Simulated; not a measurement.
System: CoGe.

```cif
data_structure
_symmetry_space_group_name_H-M 'P 1'
_symmetry_Int_Tables_number 1
_cell_length_a 2.8617
_cell_length_b 2.8617
_cell_length_c 2.8919
_cell_angle_alpha 90.000
_cell_angle_beta 90.000
_cell_angle_gamma 90.000
_cell_volume 23.68
loop_
_atom_site_label
_atom_site_type_symbol
_atom_site_fract_x
_atom_site_fract_y
_atom_site_fract_z
_atom_site_occupancy
Co1 Co 0.00000 0.00000 0.00000 1
Ge1 Ge 0.50000 0.50000 0.50000 1
```

Space group P4/mmm; started from the CuAu (L1_0) prototype, which need not be the ambient phase; spin-polarised.

The calculation used DFT PBEsol, scalar-relativistic, plane waves, PAW.

> Predict the valence pseudo-density, electron localisation function and spin density between the atoms.

Co–Ge (2.49 Å): ρ at the midpoint is about 0.37 e/Å³; the ELF is about 0.40 at the midpoint.
The largest spin moments sit on Co: +0.7 μB in one cell of 2 atoms: parallel main moments, as the calculation's own cell holds one site of this kind. The cell of the calculation (2 atoms) carries 0.7 μB of net spin moment.

> Metal or insulator at this level of theory?

It is gapless in this calculation (a metal or semimetal).

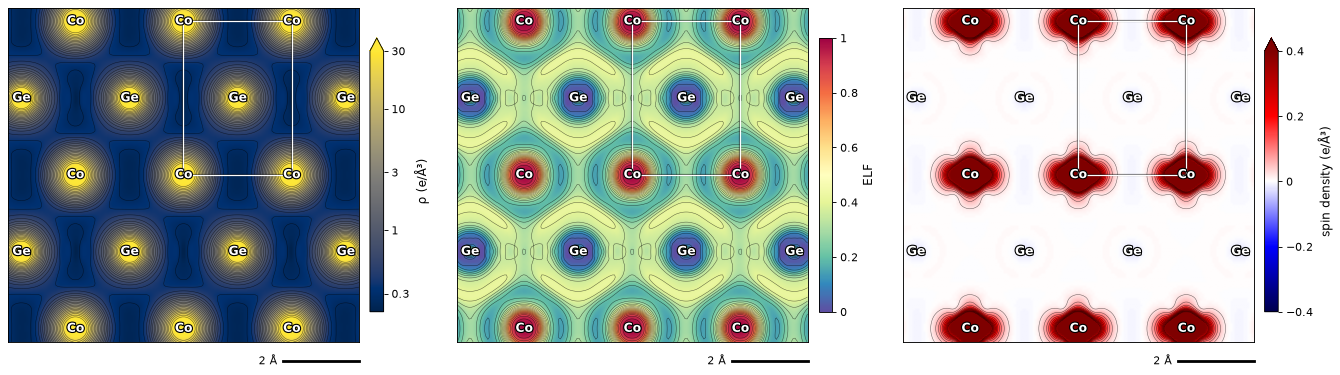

Computed valence pseudo-density, electron localisation function and spin density on the (101) plane of the conventional cell, in this order. 

The density is the valence pseudo-density of a PAW calculation; it isn't the true density close to the nuclei.

Timing: a run of the PBEsol single point behind this (2 atoms in its input) took 53 s on one thread of Intel Xeon at 2.7 GHz, with a peak memory of 0.51 GiB. Launch command: `dft run input.yaml --threads 1 --pin off --max-ram 2560MiB --backend cpu --events-out ev --progress --plain --runs-dir out`. The host was shared, and the program was a development build.
